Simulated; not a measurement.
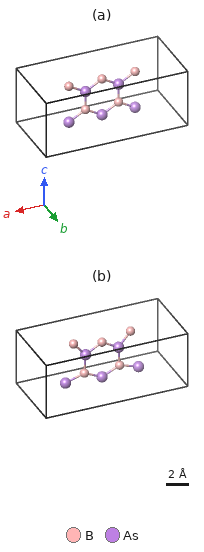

The structure of a wire of composition BAs before (top) and after (bottom) a relaxation, at one scale.

A ball-and-stick model of the cell of the calculation, with the vacuum cut short, seen from a free direction.

Case: armchair ribbon, 5 formula units a period.

Method: DFT PBE, scalar-relativistic, plane waves, PAW.

Input
```yaml
crystal:
  lattice:
    - [15.8, 0.0, 0.0]
    - [0.0, 9.3, 0.0]
    - [0.0, 0.0, 5.8618861675]
  atoms:
    - { symbol: B, position: [0.6071000493, 0.5, 0.3333333333] }
    - { symbol: B, position: [0.7142000985, 0.5, 0.8333333333] }
    - { symbol: B, position: [0.3928999507, 0.5, 0.3333333333] }
    - { symbol: B, position: [0.5, 0.5, 0.8333333333] }
    - { symbol: B, position: [0.2857999015, 0.5, 0.8333333333] }
    - { symbol: As, position: [0.7142000985, 0.5, 0.1666666667] }
    - { symbol: As, position: [0.5, 0.5, 0.1666666667] }
    - { symbol: As, position: [0.6071000493, 0.5, 0.6666666667] }
    - { symbol: As, position: [0.2857999015, 0.5, 0.1666666667] }
    - { symbol: As, position: [0.3928999507, 0.5, 0.6666666667] }
basis:
  ecutwfc: 420
kpoints:
  mp_grid: { grid: [1, 1, 6] }
hamiltonian:
  xc: pbe
scf:
  occupations: { method: gaussian, width: 0.05 }
output:
  forces: true
  stress: true
  eigenvalues: true
  populations: true
  write_density: true
  write_potential: true
  elf: true
  volumetric_format: npy
relax:
  adjacent_minimum: "off"
  f_tol: 0.02
  max_steps: 45
  cell: { fix: [a, b, alpha, beta, gamma], stress_tol: 0.03 }
```

Launched with:
```bash
dft run input.yaml --threads 4 --pin off --max-ram 9216MiB --backend cpu --events-out ev --progress --plain --runs-dir out
```

**Describe what moved and what it gained.**

Over 7 accepted moves (8 points after the start) the energy falls by 2.469 eV per cell of the calculation. Largest force component: 1.9 eV/Å at the start, 0.011 eV/Å at the end. At 1 point the geometry stayed and the basis and grid were re-selected for the new cell (energy shift of 1.5 meV per cell of the calculation at most each time). The largest moves relative to the layer's centre, 0.59 Å, are those of B2 and B5. Largest moves by element: B 0.59 Å, As 0.37 Å. Along the periodic axis the drawn cell goes c 5.862 → 5.736 Å (−2.1 %). Among the contacts that change: B2–As6 1.954 → 1.853 Å, B1–As6 1.954 → 2.034 Å, B2–As8 1.954 → 1.917 Å, B1–As7 1.954 → 1.989 Å. Among the angles between lasting bonds that change: As6–B2–As8 120.0° → 166.3°, B1–As6–B2 120.0° → 81.7°, B2–As8–B4 120.0° → 100.1°. Cost: 77 s on 4 threads of Arm Neoverse V1, with other jobs on the host, peak memory 1.1 GiB.
